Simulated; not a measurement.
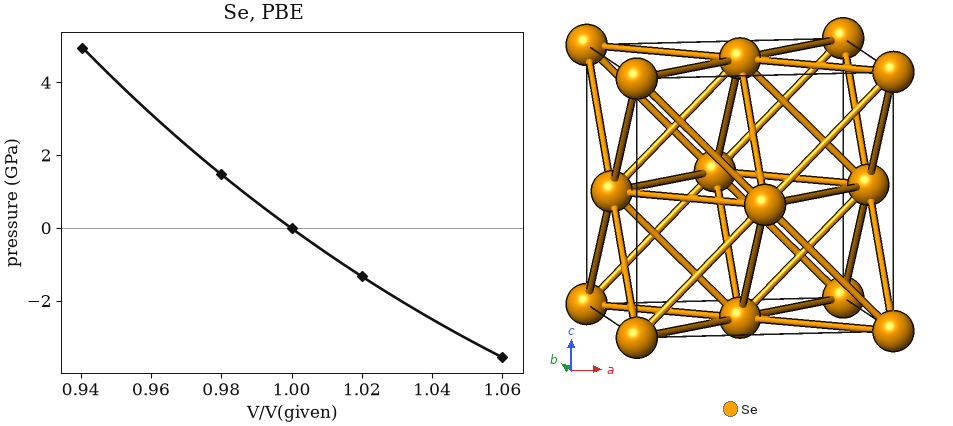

Plotted: pressure against V/V(given) for Se, space group Fm-3m (No. 225). The conventional cell is drawn beside the plot.

Cell as given: a = 3.064 Å, b = 3.064 Å, c = 3.064 Å, α = 60.00°, β = 60.00°, γ = 60.00°; 1 atom.

Computed with an electronic-structure code: periodic Kohn-Sham DFT of a crystal at fixed atoms, scaled to the stated factor times the given cell; pressure positive in compression. Level: PBE.

```tsv
setting	value
method	frozen-core PAW
relativity	scalar
k mesh	16×16×16
occupations	Fermi–Dirac
smearing width	0.03 eV
wave cutoff	420 eV
PAW set	soft_2
```

V(given) is 20.33 Å³/atom.

### How does the pressure vary with V/V(given)?

It falls from 4.952 GPa at V/V(given) 0.941 to −3.558 GPa at 1.060, and changes sign near 1.000.

### What does the calculation give for the volume at zero pressure from a fit of the pressures?

20.3 Å³/atom.

### What does the calculation give for the bulk modulus from that fit?

70.6 GPa.

Time and hardware: 5 timed runs behind this needed 2.5 to 4.7 s of wall time each (median 2.7 s), on one thread (processor not recorded). The program was a development build.
